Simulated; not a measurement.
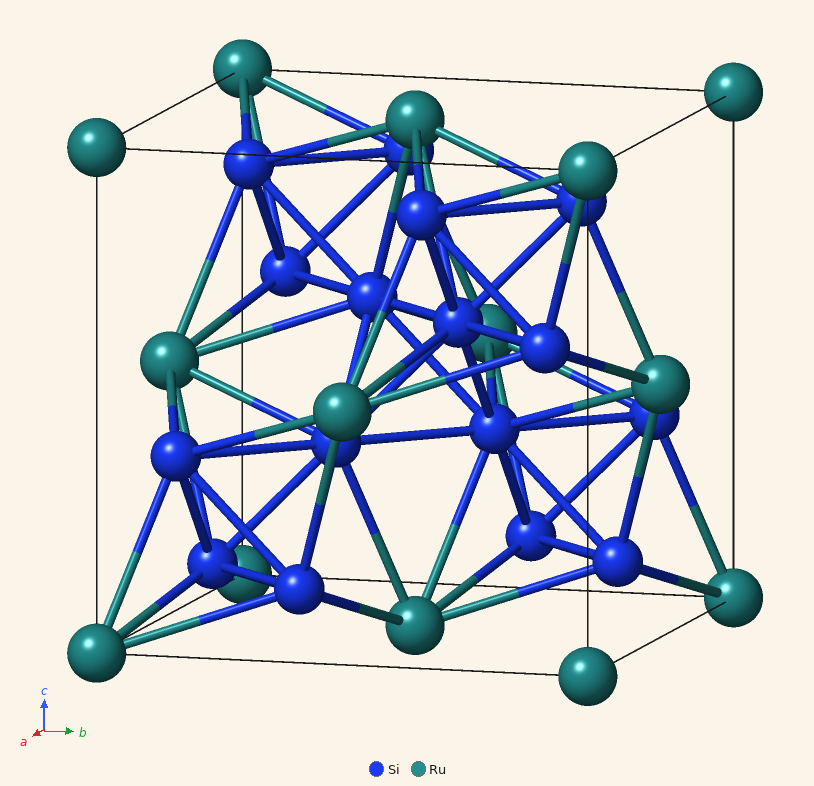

A ball-and-stick rendering, viewed slightly off an axis. The wireframe shows the conventional unit cell. Cell: a = 6.83 Å, b = 6.83 Å, c = 6.83 Å, α = 90.00°, β = 90.00°, γ = 90.00°.

Provenance: a random cell made by a generator, so it need not be a real form of the compound. Earlier steps of the study may have refined or changed the cell and positions. It was run through an electronic-structure code as a DFT input.

What structure is drawn here?

Answer. Its composition is Si4Ru. Space group: F-43m (No. 216). Lattice: face-centred cubic. Content of the cell: 16 Si, 4 Ru (Z = 4). Si is linked to six Si and three Ru (about 2.4 Å to Si, 2.8 Å to Ru). Around each Ru lie twelve Si at about 2.8 Å. The bonds build a three-dimensional framework.

Setup: DFT PBE, scalar-relativistic, plane waves, PAW; wavefunction cutoff 420 eV, k-points about 0.16 Å⁻¹ apart, Gaussian smearing of 0.1 eV, no spin polarisation.

Is it conducting or gapped at this level?

Answer. No gap: in this calculation bands cross the Fermi level.

What are the atomic charges by Bader's partition?

Answer. Si +0.02 e; Ru -0.10 e.

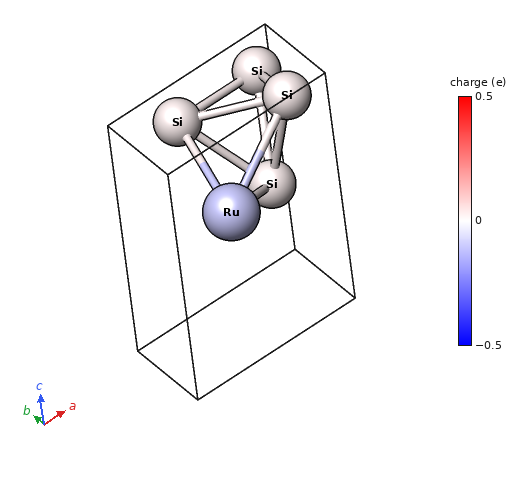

The atoms coloured by those charges. The run's cell of 5 atoms is drawn, so axes and origin can differ from the first picture.

Can this geometry be taken as optimised?

Answer. Yes. All forces vanish to within 0.01 eV/Å. The pressure is 0.0 GPa, close to zero.

The PBE single point behind this (5 atoms in its input) took 87 s of wall time on one thread of Intel Xeon Platinum 8259CL (Skylake/Cascade Lake), with a peak memory of 0.47 GiB. The command was `dft run input.yaml --threads 1 --pin off --max-ram 2560MiB --backend cpu --events-out ev --progress --plain --runs-dir out`. The host was shared, so the time is rough. The program was a development build.
